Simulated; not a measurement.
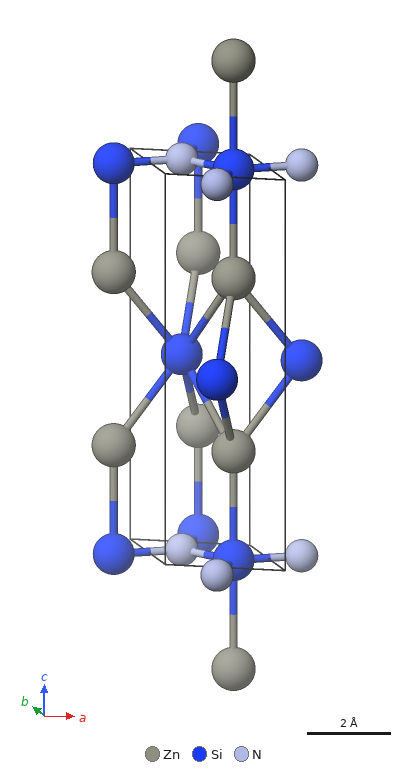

Ball-and-stick drawing of the structure, looking slightly off an axis. The lines enclose the conventional unit cell; boundary atoms appear with their images. Bonded neighbours in the next cells are drawn too. Cell: a = 2.99 Å, b = 2.99 Å, c = 9.71 Å, α = 90.00°, β = 90.00°, γ = 120.00°.

The structure comes from a random cell made by a generator, so it need not be a real form of the compound. Earlier steps of the study may have refined or changed the cell and positions. It was the input of a calculation with the program.

Describe the crystal.

Answer. The stoichiometry is Zn$_{2}$Si$_{2}$N. Space group: P-6m2 (No. 187). Lattice: primitive hexagonal. With Z = 1, the cell contains 2 Zn, 2 Si, 1 N. The neighbours of Zn are four Si at about 2.7 to 2.8 Å. N is linked to three Si in a trigonal planar arrangement at about 1.7 Å. Si takes two kinds of site: 1d with six Zn at about 2.8 Å; 1e with three N and two Zn in a distorted trigonal bipyramidal arrangement (about 1.7 Å to N, 2.7 Å to Zn). The bonds build a three-dimensional framework.

The calculation used an electronic-structure code, DFT PBE, scalar-relativistic, plane waves, PAW, with plane waves up to 420 eV, 12×12×4 k-mesh, Gaussian smearing of 0.1 eV, no spin polarisation.

Predict the gap.

Answer. No gap: in this calculation bands cross the Fermi level.

What does a Bader analysis give?

Answer. Zn +0.07 e; Si -0.22 to +2.43 e; N -2.35 e.

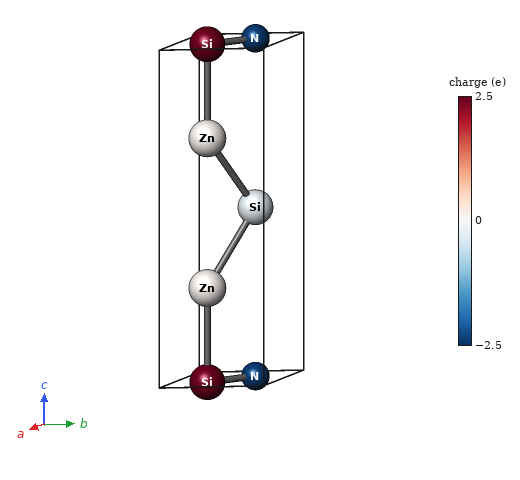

The atoms coloured by those charges. The run's cell of 5 atoms is drawn.

Has the structure come to rest?

Answer. Yes. All forces vanish to within 0.01 eV/Å. The pressure is 0.0 GPa, close to zero.

The PBE single point behind this (5 atoms in its input) took 47 s of wall time on one thread of Intel Xeon 6975P-C (Granite Rapids), with a peak memory of 0.51 GiB. The command was `dft run input.yaml --threads 1 --pin off --max-ram 2560MiB --backend cpu --events-out ev --progress --plain --runs-dir out`. The host was shared, and the program was a development build.
